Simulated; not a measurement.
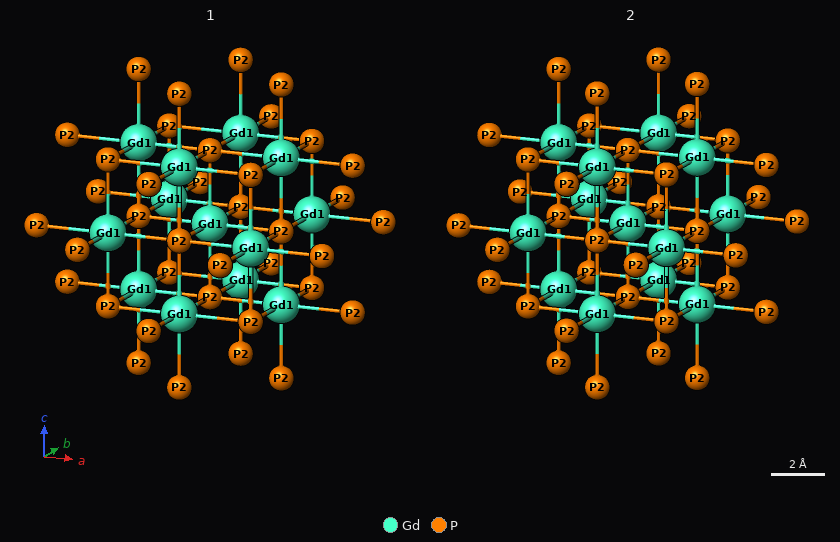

Two geometries of crystalline GdP (built on the rocksalt type): one is the relaxed structure, the other was perturbed away from it. The picture is a ball-and-stick view of the conventional cell (4 times the calculation's cell), seen slightly off an axis. Lengths and directions refer to the drawn axes.

Method: DFT PBE, scalar-relativistic, plane waves, PAW. Settings: plane-wave cutoff 420 eV; k-point mesh 10 × 10 × 10; occupations gaussian; smearing width 0.05 eV; collinear spin.

> Which is the distorted one, and what does the distortion cost?

Structure 1 is the perturbed one. The cell is strained by +3.0 % along a and none across it (volume +3.0 %), the atoms keeping their fractional coordinates. No relaxation follows. Among the bonded contacts that change: Gd–P 2.866 → 2.866 to 2.952 Å. The space group (tolerance 0.01 Å) goes from Fm-3m (No. 225) to I4/mmm (No. 139). The energy rises by 11.1 meV per atom. The pressure goes from 0.0 to −2.1 GPa. The principal stresses (compression positive) are −4.7 GPa along a and −0.7 GPa across it. All forces vanish by symmetry. The absolute magnetisation stays at 7.14 μB per cell.

Of two timed runs behind this (PBE single point; inputs of 2 atoms), the shorter took 3.2 s of wall time and the longer 6.5 s, on 2 threads of Intel Xeon Platinum 8488C (Sapphire Rapids). Launch command: `dft run input.yaml --threads 2 --pin off --max-ram 2662MiB --backend cpu --events-out ev --progress --plain --runs-dir out`. The hosts were shared with other jobs. The program was a development build.
